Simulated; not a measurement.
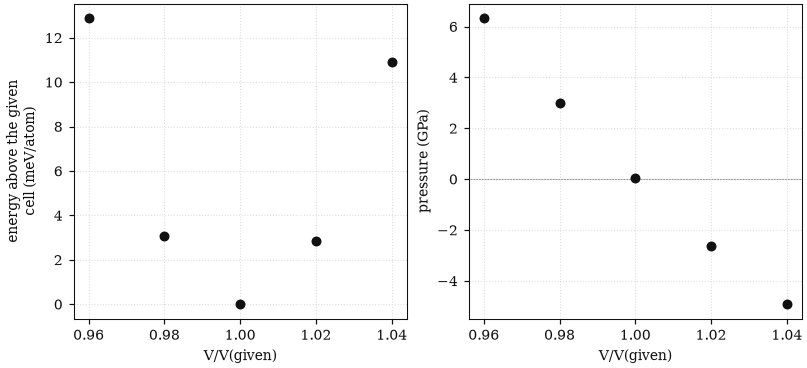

Calculation: plane-wave density functional theory, PAW datasets, Gaussian smearing 0.05 eV: equation of state, the given zero-pressure cell scaled in volume with shape and atoms relaxed (as far as symmetry leaves them free). Level: BLYP, no spin polarisation. The state reached is without moments.

exact exchange fraction 0; fraction rule fixed; exchange screening 0 1/Å; wave cutoff 420 eV; k mesh 8×8×8.

Cell as given: a = 5.633 Å, b = 5.633 Å, c = 5.633 Å, α = 135.97°, β = 135.97°, γ = 64.02°; 5 atoms.

Figure. Energy above the given cell and pressure against V/V(given) for LuSi₂Ru₂, space group I4/mmm (No. 139) (cell built by us, not taken from a database).

V(given) is 17.03 Å³/atom.

The energy above the given cell is 12.88 meV/atom at V/V(given) 0.96 and 10.92 meV/atom at 1.04; the lowest computed point is at V/V(given) 1.00 (0.00 meV/atom), and no other minimum shows among the points. The pressure falls from 6.33 GPa at V/V(given) 0.96 to −4.92 GPa at 1.04, and changes sign near 1.00. The bulk modulus is 139 GPa. The bulk modulus pressure slope is 5.29. The gap on the k mesh is 0 eV.

Limits of the calculation: no spin-orbit coupling, which matters for these elements.

Run times: 5 of the runs behind this (BLYP fixed-volume relaxation; inputs of 5 atoms) needed 4.2 to 8.2 s of wall time each (median 7.3 s), on 8 threads of Arm Neoverse V2. Launch command: `dft run input.yaml --threads 8 --pin off --max-ram 12288MiB --backend cpu --events-out ev --progress --plain --runs-dir out`. The hosts were shared, so the times are rough. The program was a development build.
